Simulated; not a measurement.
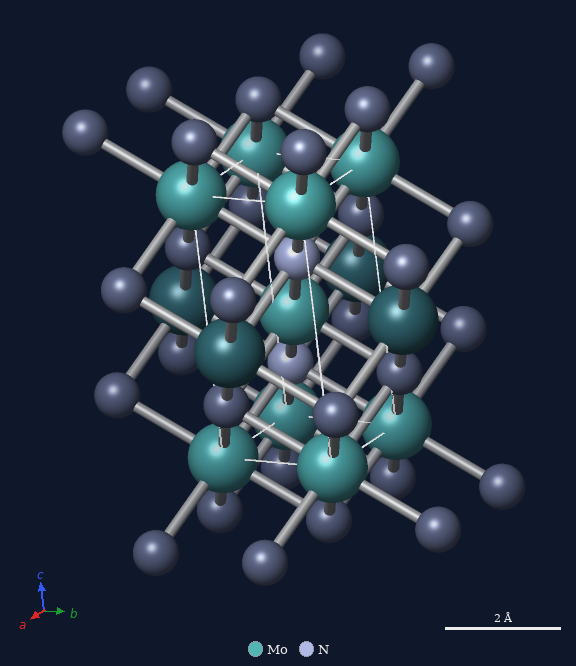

View slightly off an axis, drawn as a ball-and-stick model. The cell (the run's own, in a reduced setting) is outlined; an atom on or near a face, edge or corner is repeated at each equivalent position. Periodic images bonded to atoms of the box are shown as well, in fainter colours.

```xyz
4
Lattice="2.1950 -2.1950 0.0000 2.1950 0.0000 -2.1950 4.3899 2.1950 2.1950" Properties=species:S:1:pos:R:3 pbc="T T T"
Mo    0.0000    0.0000    0.0000
Mo    4.3899    0.0000    0.0000
N     6.5849    0.0000    0.0000
N     2.1950    0.0000    0.0000
```

Theory: DFT, PAW plane waves, r2SCAN. Numerical settings: a 500 eV plane-wave basis, k-points about 0.24 Å⁻¹ apart, Methfessel-Paxton smearing of 0.15 eV, no spin polarisation. The pressure of the cell is -14 GPa.

**What are the atomic charges by Bader's partition?**

Mo +1.61 e; N -1.61 e.

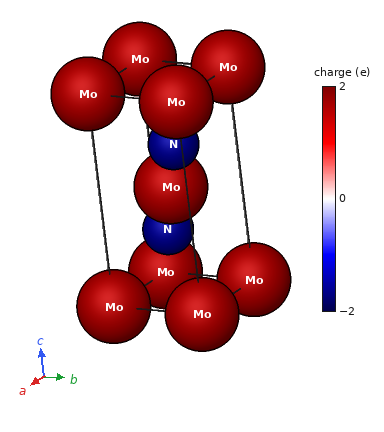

The atoms coloured by those charges.

About the cell: it is a generated cell, made by putting these elements into a known structure type (the compound may or may not exist in this form), and it is unrelaxed. The program was used for an electronic-structure calculation on it.

At this level of theory the cell isn't at rest (stretched, at -14 GPa), so its distances can differ from those at equilibrium, the more so the softer the solid.

The run behind this (4 atoms in its input) took 41 s on one thread (processor not recorded). The program was a development build.
